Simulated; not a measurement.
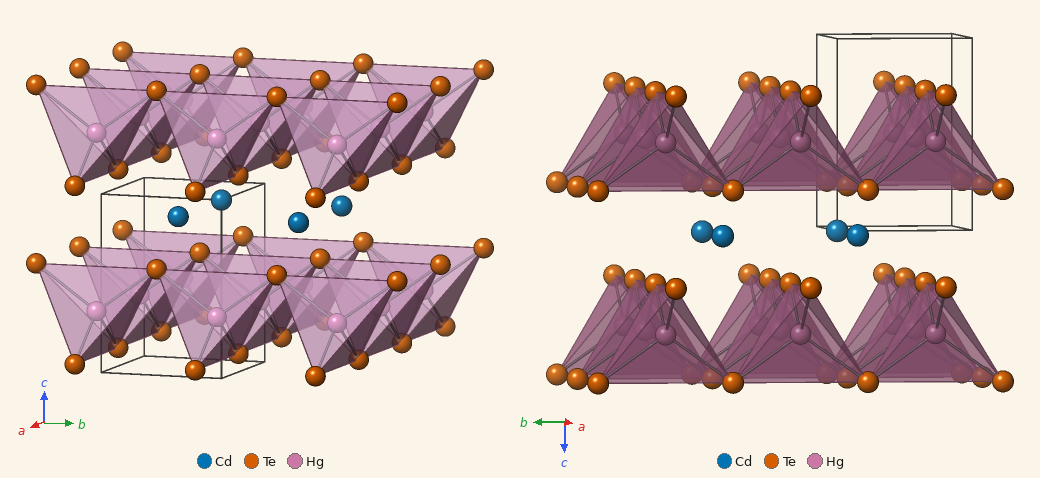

Polyhedra are drawn about Hg (bonds: Hg–Te below 3.2 Å); other atoms are plain spheres. Two views of the same piece.

The compound is CdHgTe2 (space group P-4m2, No. 115), taken as the input geometry of an electronic-structure calculation (not necessarily at equilibrium); the starting structure was generated, so it need not be a known form of this composition.

**What figure surrounds each Hg atom, and what does it share with the other drawn polyhedra?**

Hg: HgTe4 tetrahedron, sharing corners with four neighbours.

**How do these polyhedra hang together as a whole?**

They form layers of corner-sharing tetrahedra parallel to (001). Their corner atoms also have Cd as close neighbours (those links are not drawn).

**How far apart are the centres of linked polyhedra?**

Centre to centre across a shared corner: 4.65 Å.

Timing: the HSE06 single point behind this (4 atoms in its input) took 58 s (wall time) on 4 threads of Arm Neoverse N1, with a peak memory of 2 GiB. The host was shared, so the time is rough. The program was a development build.
